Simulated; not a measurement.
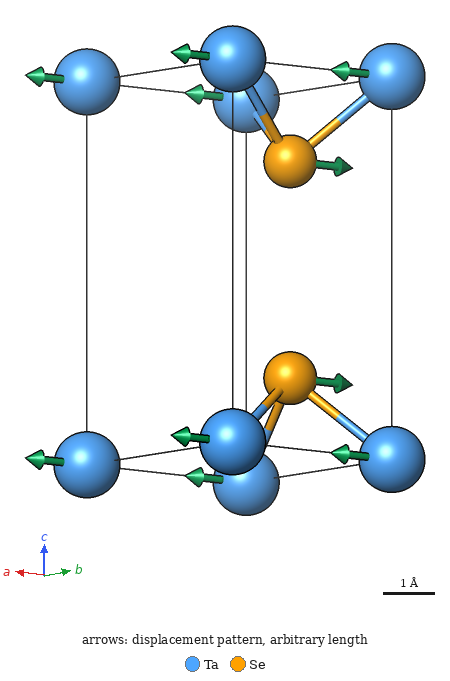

Phonons of crystalline TaSe$_{2}$ (a generated structure), space group P-6m2 (No. 187), at the zone centre. The optical levels lie at 128 (×2), 196 (×2), 227, 248 cm⁻¹. One mode is drawn. The green arrows are the displacements of the atoms (eigenvector over the root of the mass), of arbitrary overall length and sign. A ball-and-stick model of the cell of the calculation, seen from a free direction.

Method: DFT PBE, scalar-relativistic, plane waves, PAW. Set-up: plane-wave cutoff 420 eV; k-point mesh 18 × 18 × 6; occupations fermi dirac; smearing width 0.15 eV; no spin polarisation.

The frequencies depend somewhat on the k-mesh and the smearing.

> Which of these frequencies is the drawn mode's?

The level at 196 cm⁻¹. This is the E′ mode (doubly degenerate; one member of the set is drawn), optical level 2 of 4, counted from below, infrared- and Raman-active by symmetry. The Se sublattice moves against the Ta sublattice, along a; the kinetic energy is shared as Se 53 %, Ta 47 %. The crystal is a metal, so free carriers screen the infrared response.

Limits of the set-up: layers or molecules are held without a dispersion correction, so any spacing between them is unreliable.
